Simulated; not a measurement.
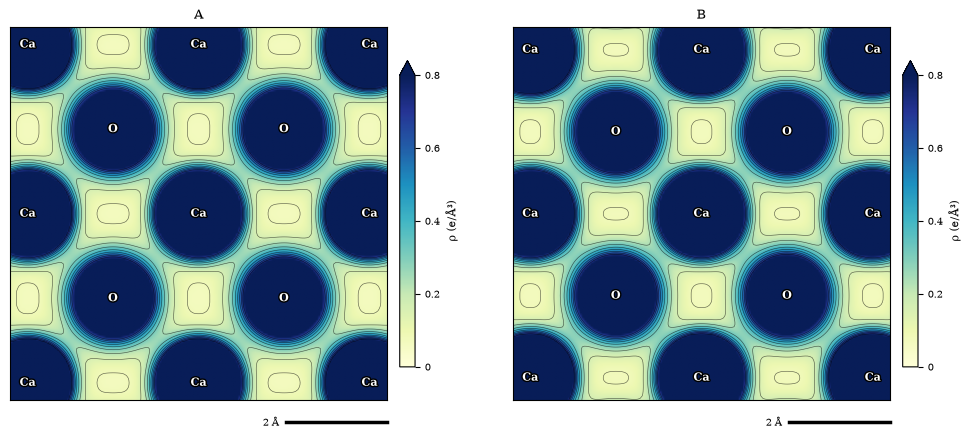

CaO. The valence pseudo-density of two cells that differ in size and shape, on the (101) plane of each (indices in the axes of the calculation cell), at one length scale and on one colour scale; one has 13.0 and the other 13.6 Å³ an atom.

Space group R-3m; started from the rocksalt prototype, which need not be the ambient phase.

Theory: DFT, r2SCAN, plane waves, PAW.

The density is the valence pseudo-density of a PAW calculation; it isn't the true density close to the nuclei.

The larger cell:

```
CELL_PARAMETERS angstrom
0.02521 2.39879 2.39879
2.39879 0.02521 2.39879
2.39879 2.39879 0.02521
ATOMIC_POSITIONS crystal
Ca 0.00000 0.00000 0.00000
O 0.50000 0.50000 0.50000
```

The smaller cell: a = 3.399 Å, b = 3.399 Å, c = 3.399 Å, α = 57.22°, β = 57.22°, γ = 57.22°.

### Which panel shows the smaller cell, and what does the compression change?

Panel B is the smaller cell, by 4 % in volume. From the larger cell to the smaller, the shortest Ca–O contact goes from 2.39 to 2.35 Å, and the density at its midpoint from 0.26 to 0.28 e/Å³; the pressure goes from 1.7 to 8 GPa; the Kohn–Sham gap goes from 4.2 eV to 4.1 eV.

Run times: of two timed runs behind this (r2SCAN single point; inputs of 2 atoms), the shorter needed 2.1 s of wall time and the longer 2.3 s, on 2 threads of AMD EPYC 7R13 (Zen 3). Launch command: `dft run input.yaml --threads 2 --pin off --max-ram 18432MiB --backend cpu --events-out ev --progress --plain --runs-dir out`. The hosts were shared, and the program was a development build.
